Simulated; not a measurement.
This input was run:

```
crystal:
  lattice:
    - [3.3002360792, 0.0, 0.0]
    - [-1.6501180396, 2.8580882831, 0.0]
    - [0.0, 0.0, 5.255222052]
  atoms:
    - { symbol: Be, position: [0.0, 0.0, 0.0] }
    - { symbol: Be, position: [0.0, 0.0, 0.5] }
    - { symbol: S, position: [0.3333333333, 0.6666666667, 0.25] }
    - { symbol: S, position: [0.6666666667, 0.3333333333, 0.75] }
kpoints:
  mp_grid: { grid: [12, 12, 6] }
  band_path:
    path:
      - [[0.0, 0.0, 0.0], [0.5, -3.703596318369e-17, 0.0], [0.3333333333333, 0.3333333333333, 0.0], [0.0, 0.0, 0.0], [0.0, 0.0, 0.5], [0.5, -3.703596318369e-17, 0.5], [0.3333333333333, 0.3333333333333, 0.5], [0.0, 0.0, 0.5]]
      - [[0.5, -3.703596318369e-17, 0.5], [0.5, -3.703596318369e-17, 0.0]]
      - [[0.3333333333333, 0.3333333333333, 0.5], [0.3333333333333, 0.3333333333333, 0.0]]
    npoints: 10
hamiltonian:
  xc: pbe
scf:
  occupations: { method: fermi_dirac, width: 0.02 }
  n_extra_bands: 5
output:
  forces: true
  stress: true
  eigenvalues: true
```

System: NiAs-type BeS, space group P6_3/mmc (No. 194), 4 atoms in the cell, relaxed with r2SCAN.

PBE, built-in PAW set, no spin polarisation, no spin-orbit coupling, 12×12×6 k mesh, 420 eV cutoff, Fermi-Dirac smearing of 0.02 eV.

What does the calculation give for the electronic structure? The path is Γ–M–K–Γ–A–L–H–A|L–M|H–K.

A semiconductor. The gap along this path is 1.46 eV and indirect, from the valence-band top at Γ to the conduction-band bottom at K; the smallest direct gap is 3.45 eV, at Γ. The top valence level at Γ is a single band, not degenerate (spin aside). The direct gaps are 5.37 eV at L, 3.74 eV at M and 5.17 eV at K.

LDA, GGA and most meta-GGA functionals understate gaps. The usual form of BeS is zincblende.

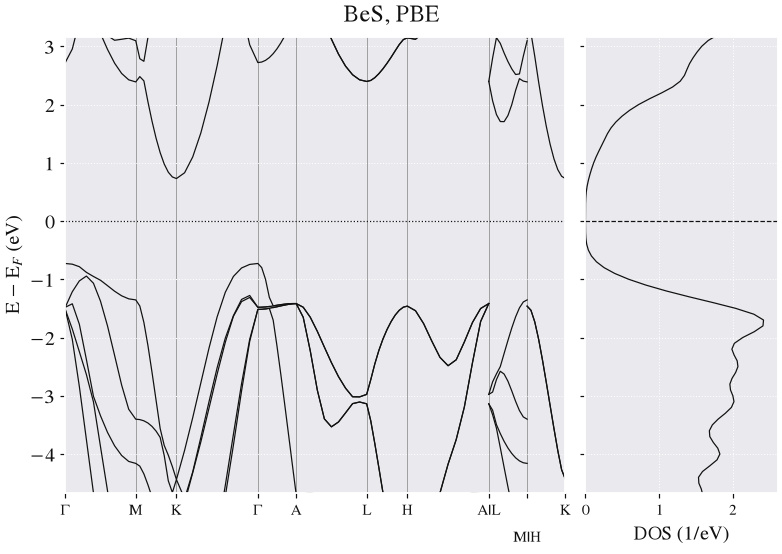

Band structure and density of states. Energies are counted from the Fermi level. The DOS curve is built from the levels of the k mesh with Gaussians 0.55 eV wide, which also blur the band edges; ripples of that width can come from the mesh.

Run time: the PBE band structure behind this (4 atoms in its input) took 2.3 s (wall time) on 2 threads of Arm Neoverse V1, with a peak memory of 0.32 GiB. The command was `dft run input.yaml --threads 2 --pin off --max-ram 2211MiB --backend cpu --events-out ev --progress --plain --runs-dir out`. The host was shared, so the time is rough. The program was a development build.
